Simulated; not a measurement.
## BaO: geometry relaxation (part 2 of 2)

The same run, continued: BaO (Pm-3m, 2 atoms in the cell); DFT, PBE, plane waves, PAW, no spin polarisation; cutoff 420 eV, 8×8×8 k-mesh, Fermi–Dirac smearing of 0.02 eV. The structure was built on a prototype by a generator.

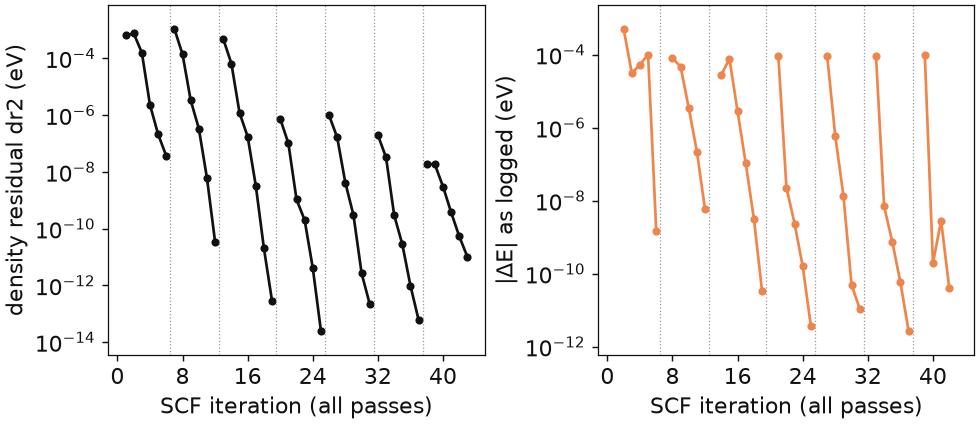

Fig. 1: Convergence of the self-consistent field: density residual dr2 and size of the energy change against the SCF iteration. The dotted lines part the SCF passes of the relaxation: geometry steps, rejected trials and re-solves on a re-selected basis. The 7 passes take 6 to 7 iterations each, 43 in all.

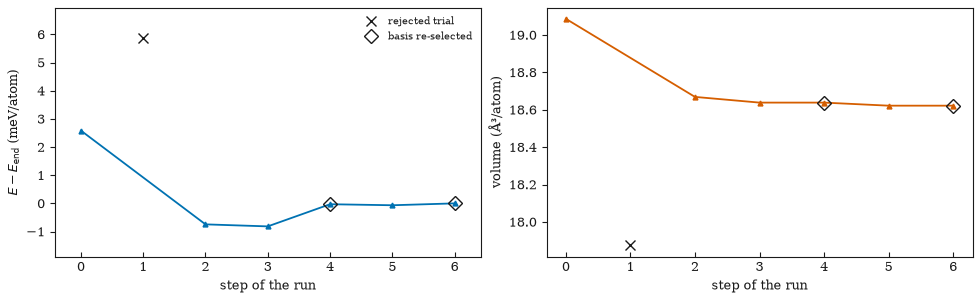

Fig. 2: Progress of the relaxation, step by step (the first geometry is step 0 here and step 1 in the log).

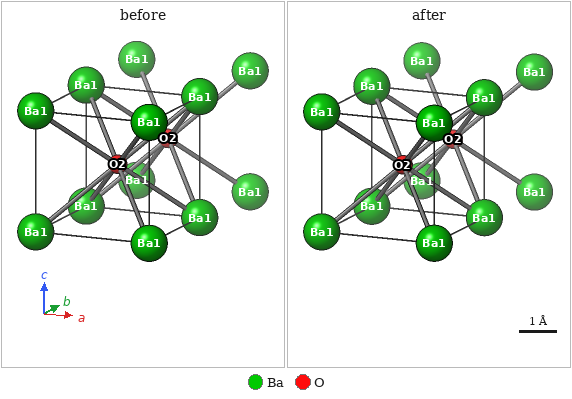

Fig. 3: Before (left) and after (right) the relaxation, at one scale (ball-and-stick view of the cell of the calculation, repeated 1 × 2 × 1, seen slightly off an axis). The energy falls by 2.7 meV per atom in 4 geometry steps. All forces vanish by symmetry, so only the cell relaxes. Pressure: −1.77 GPa at the start and 0.00 GPa at the end. The line search rejected the trial step at point 1 (counted from 0) and went back. 1 further SCF at an unchanged geometry re-selected the plane-wave basis for the new cell. The atoms keep their places relative to the cell (all moves are under 0.005 Å). Cell: a = b = c 3.367 → 3.340 Å (−0.8 %). Volume −2.4 %. Among the contacts that change: Ba1–O2 2.916 → 2.892 Å. The space group stays Pm-3m (No. 221). The energy change given includes the shifts at the re-selections in mid-walk, which come without any move. A last SCF at the same geometry on a re-selected plane-wave basis shifts the energy by +0.1 meV per atom. (Atoms are counted from 1 in the order of the input.)

```
basis re-selected at this cell: Δ(F+E_penalty+E_count) = +1.330e-4 eV, ΔP = -0.002 GPa vs the last step (what re-selecting the basis moved, of the pressure what is left beyond the Pulay correction that the steps carried, after the strain that the cell walked since its last selection, with what the two solves' SCF thresholds leave and, on support functions, any second-order correction that the steps lacked; it is no measure of the basis error at this ecutwfc). This SCF's stress stands 4.44e-3 GPa from its target on what of the cell is left free (relax.cell.stress_tol is 5.00e-2 GPa) and its largest allowed force component is 2.63e-30 eV/Å (relax.f_tol is 5.00e-3 eV/Å): within both
SCF converged after 6 iterations
Free energy (F): -6518.900769 eV
Harris-Foulkes:  -6518.900769 eV  (|F-HF|=4.55e-12)
Internal energy: -6518.900769 eV  (E = F + TS)
E sigma→0 (E₀):  -6518.900769 eV
Fermi energy:    11.363559 eV
--- Per-component energies (eV) ---
  E_band       = 8.975860
  E_kinetic    = 344.626822
  E_local      = -466.271177  (includes V_loc(G=0)·N_el)
  E_nonlocal   = 105.011362
  E_hartree    = 164.570073
  E_xc         = -244.089285
  E_vxc        = -232.772553  (∫ρ·V_xc dr)
  E_paw        = -5383.358822  (= ΣΔE_a)
  E_vpaw       = -70.761070  (= ΣTr[D̂ρ^β])
  E_aug_tail   = 0.002387  (compensation charges beyond the density's cutoff)
  E_ewald      = -1039.392130
  E_smearing   = -0.000000  (= −TS)
  E_closure    = 0.000000  (closes the sum)
  Σ components = -6518.900769   (vs F -6518.900769, Δ=0.00e0)
--- Forces (eV/Å), atoms counted from 1 ---
  atom   1  Ba     0.00000000     0.00000000    -0.00000000
  atom   2  O     -0.00000000     0.00000000    -0.00000000
  max |Σ_I F_I| component: 5.26e-30 eV/Å
--- Stress (GPa, compression-positive) ---
       -0.004441       0.000000       0.000000
        0.000000      -0.004441       0.000000
        0.000000       0.000000      -0.004441
  P = ⅓ Tr σ = -0.0044 GPa (-0.044 kbar)
--- Band table (eV; the first three rows and the last of 35) ---
  k-point 0: bands = ["-16.3685", "-4.7231", "-0.2502", "-0.2502", "-0.2502", "10.4245", "10.4245", "10.4245", "12.2940", "12.2940", "15.4305", "19.3721"]
  k-point 1: bands = ["-16.3162", "-4.8191", "-0.4789", "-0.2014", "-0.2014", "9.9894", "10.3292", "10.3292", "12.4103", "13.0077", "16.0704", "19.1414"]
  k-point 2: bands = ["-16.1852", "-5.0905", "-0.9077", "-0.0797", "-0.0797", "9.1763", "10.0858", "10.0858", "12.7258", "14.6415", "17.6652", "18.5500"]
  k-point 34: bands = ["-15.3292", "-4.4789", "-1.8487", "-1.8487", "-1.8487", "7.7361", "7.7361", "7.7361", "17.4330", "17.4330", "17.4330", "19.6390"]
--- Relaxed structure (5 steps of the walk, 4 accepted, 2 SCFs on fresh bases) ---
  F+E_penalty+E_count = -6518.90076894 eV   max|allowed force component| = 2.630e-30 eV/Å   (the final SCF, on the basis selected at the relaxed cell)
  cell:  # Å, volume = 37.2436 Å³
    - [3.3395181770197904, 4.453712996395482e-34, 1.3240768367662246e-34]
    - [7.021619588911796e-34, 3.3395181770197904, 0.0]
    - [1.3240768367662246e-34, 0.0, 3.3395181770197904]
  atoms:
    - { symbol: Ba, position: [3.2513895174593546e-48, 1.0837965058197847e-48, -5.418982529098925e-49] }
    - { symbol: O, position: [0.5, 0.5, 0.5] }
```

## File rho_z.tsv
```
# z_ang	rho[e/angstrom^3]
# format = dft-planar-average/11
# lattice	3.339518177	0.000000000	0.000000000
# lattice	0.000000000	3.339518177	0.000000000
# lattice	0.000000000	0.000000000	3.339518177
# sites	2
# site	56	0.000000000	0.000000000	-0.000000000
# site	8	1.669759089	1.669759089	1.669759089
0.000000	4.525872e-1
0.139147	4.521706e-1
0.278293	4.487825e-1
0.417440	4.354710e-1
0.556586	4.050850e-1
0.695733	3.595331e-1
0.834880	3.156035e-1
0.974026	2.970934e-1
1.113173	3.256034e-1
1.252319	4.101495e-1
1.391466	5.261783e-1
1.530612	6.232077e-1
1.669759	6.601582e-1
1.808906	6.232077e-1
1.948052	5.261783e-1
2.087199	4.101495e-1
2.226345	3.256034e-1
2.365492	2.970934e-1
2.504639	3.156035e-1
2.643785	3.595331e-1
2.782932	4.050850e-1
2.922078	4.354710e-1
3.061225	4.487825e-1
3.200372	4.521706e-1
```

## Trajectory as extended XYZ (Å, eV, eV/Å), 7 frames, from step=1 to step=7
```
2
Lattice="3.3671 0.0000 0.0000 0.0000 3.3671 0.0000 0.0000 0.0000 3.3671" Properties=species:S:1:pos:R:3:forces:R:3 step=1 energy=-6518.89560 pressure_GPa=-1.77
Ba    0.0000    0.0000    0.0000    0.0000   0.0000   0.0000
O     1.6835    1.6835    1.6835    0.0000   0.0000   0.0000
2
Lattice="3.2943 0.0000 0.0000 0.0000 3.2943 0.0000 0.0000 0.0000 3.2943" Properties=species:S:1:pos:R:3:forces:R:3 step=2 energy=-6518.88900 pressure_GPa=3.59 accepted=F
Ba    0.0000    0.0000    0.0000    0.0000   0.0000   0.0000
O     1.6471    1.6471    1.6471    0.0000   0.0000   0.0000
2
Lattice="3.3423 0.0000 0.0000 0.0000 3.3423 0.0000 0.0000 0.0000 3.3423" Properties=species:S:1:pos:R:3:forces:R:3 step=3 energy=-6518.90226 pressure_GPa=-0.12
Ba    0.0000    0.0000    0.0000    0.0000   0.0000   0.0000
O     1.6712    1.6712    1.6712    0.0000   0.0000   0.0000
2
Lattice="3.3405 0.0000 0.0000 0.0000 3.3405 0.0000 0.0000 0.0000 3.3405" Properties=species:S:1:pos:R:3:forces:R:3 step=4 energy=-6518.90240 pressure_GPa=0.00
Ba    0.0000    0.0000    0.0000    0.0000   0.0000   0.0000
O     1.6702    1.6702    1.6702    0.0000   0.0000   0.0000
2
Lattice="3.3405 0.0000 0.0000 0.0000 3.3405 0.0000 0.0000 0.0000 3.3405" Properties=species:S:1:pos:R:3:forces:R:3 step=5 energy=-6518.90083 pressure_GPa=-0.07
Ba    0.0000    0.0000    0.0000    0.0000   0.0000   0.0000
O     1.6702    1.6702    1.6702    0.0000   0.0000   0.0000
2
Lattice="3.3395 0.0000 0.0000 0.0000 3.3395 0.0000 0.0000 0.0000 3.3395" Properties=species:S:1:pos:R:3:forces:R:3 step=6 energy=-6518.90090 pressure_GPa=-0.00
Ba    0.0000    0.0000    0.0000    0.0000   0.0000   0.0000
O     1.6698    1.6698    1.6698    0.0000   0.0000   0.0000
2
Lattice="3.3395 0.0000 0.0000 0.0000 3.3395 0.0000 0.0000 0.0000 3.3395" Properties=species:S:1:pos:R:3:forces:R:3 step=7 energy=-6518.90077 pressure_GPa=-0.00
Ba    0.0000    0.0000    0.0000    0.0000   0.0000   0.0000
O     1.6698    1.6698    1.6698    0.0000   0.0000   0.0000
```

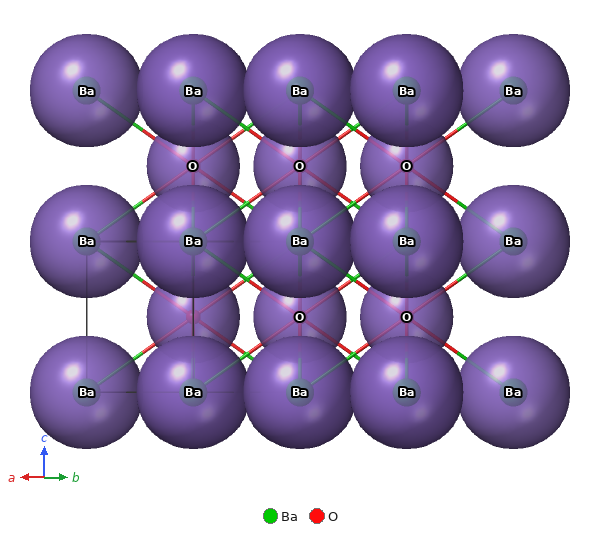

Fig. 4: Isosurface of the valence electron density at 0.3 e/Å³ (purple), seen along [110]. Sticks mark near contacts. The outline is the cell set on symmetry axes. At this value the density breaks into separate islands; it holds about 80 % of the electrons treated as valence (semicore included). It is pinched off along the Ba–O (2.89 Å) contacts. On the grid the lowest density along these lines, outside the cores, is 0.17 e/Å³ (Ba–O, 2.89 Å). In a PAW calculation such maps are meaningful between the atoms, not at the nuclei.

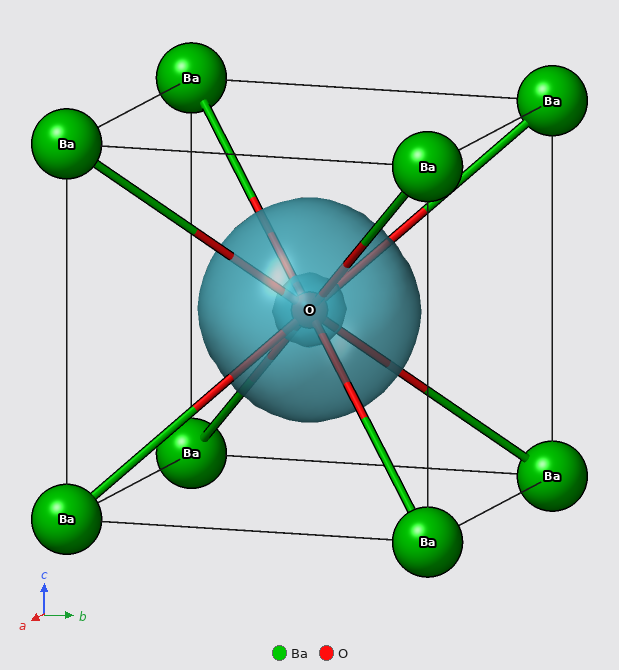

Fig. 5: Isosurface of the electron localisation function at 0.65 (cyan), seen slightly off an axis. Only the valence region is drawn (cores and ρ < 0.01 e/Å³ removed). Sticks mark near contacts. The outline is the cell set on symmetry axes. Along the contacts the grid gives the following. Ba–O (2.89 Å): the ELF is about 0.10 at the midpoint, which marks a closed-shell, largely ionic contact.

The run was set up as follows.

## The input
```yaml
crystal:
  lattice:
    - [3.3670663554, 0.0, 0.0]
    - [0.0, 3.3670663554, 0.0]
    - [0.0, 0.0, 3.3670663554]
  atoms:
    - { symbol: Ba, position: [0.0, 0.0, 0.0] }
    - { symbol: O, position: [0.5, 0.5, 0.5] }
kpoints:
  mp_grid: { grid: [8, 8, 8] }
hamiltonian:
  xc: pbe
scf:
  occupations: { method: fermi_dirac, width: 0.02 }
relax:
  f_tol: 0.005
  cell: {}
output:
  write_density: true
  write_potential: true
  elf: true
  volumetric_format: npy
```

Launched with:
```bash
dft run input.yaml --threads 2 --pin off --max-ram 2211MiB --backend cpu --events-out ev --progress --plain --runs-dir out
```

## Summary

| quantity | value |
| --- | --- |
| outcome | converged |
| space group (tolerance 0.01 Å) | Pm-3m (221) |
| electrons treated | 16 |
| free energy | −6518.9008 eV |
| Fermi energy | 11.364 eV |
| gap on the k-point mesh | 1.87 eV |
| pressure | 0.00 GPa |
| final volume | 37.24 Å³ |
| largest force (length of the vector) at the end | under 0.001 eV/Å |
| final cell | a = 3.340 Å, b = 3.340 Å, c = 3.340 Å, α = 90.00°, β = 90.00°, γ = 90.00° |
| hardware | 2 threads of an x86-64 CPU, shared host |
| wall time | 20 s (CPU time 18 s) |
| peak memory | 0.33 GiB |
